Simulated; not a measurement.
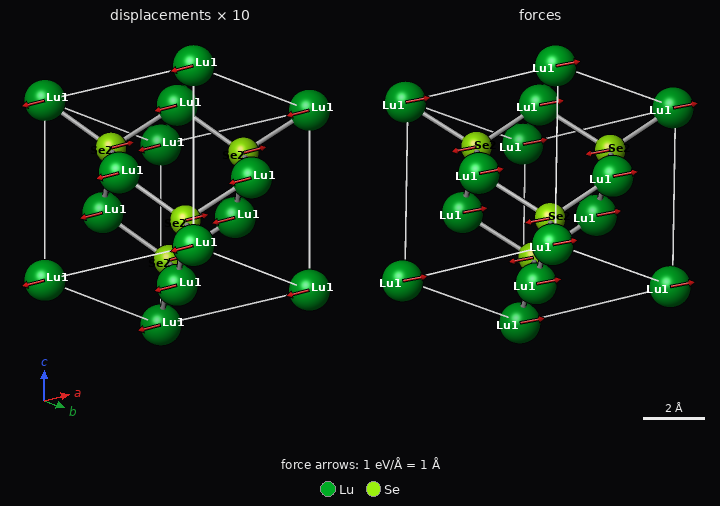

Left: crystalline LuSe (built on the zincblende type), with red arrows for the displacements applied to it (without the part that the change of the cell carries along). Right: the displaced structure with the computed forces. Besides, the cell is strained by +2.1 % along [1 1 1], −1.4 % roughly along [3 −1 −2], −1.6 % roughly along [0 1 −1] (volume −0.9 %). The picture is a ball-and-stick view of the conventional cell (4 times the calculation's cell), seen from a free direction. Lengths and directions refer to the drawn axes.

The calculation used DFT r2SCAN, scalar-relativistic, plane waves, PAW. Set-up: plane-wave cutoff 500 eV; k-point mesh 10 × 10 × 10; occupations gaussian; smearing width 0.05 eV; no spin polarisation.

Where do the forces point?

Atoms are displaced by 0.08 Å relative to the cell: Lu1 0.08 Å along [−3 −2 −1], Se2 0.08 Å along [3 2 1]. No relaxation follows. Energy change: +26.8 meV per atom. The pressure goes from 0.0 to 0.8 GPa. The principal stresses (compression positive) are 4.2 GPa along [1 2 2], 0.4 GPa along [2 −1 0], −2.3 GPa along [1 2 −2]. The largest forces, 0.88 eV/Å, act on Lu1 and Se2; on Lu1 it points roughly along [2 1 0]. The forces point straight back along the displacements (cosine −0.99). Near-neighbour distances before and after: Lu–Se 2.689 → 2.595 to 2.774 Å. The space group (tolerance 0.01 Å) goes from F-43m (No. 216) to P1 (No. 1).

Cost: of two timed runs behind this (r2SCAN single point; inputs of 2 atoms), the shorter needed 9.4 s of wall time and the longer 1.8 min, on 2 threads of Arm Neoverse V2. Launch command: `dft run input.yaml --threads 2 --pin off --max-ram 2662MiB --backend cpu --events-out ev --progress --plain --runs-dir out`. The hosts were shared, and the program was a development build.
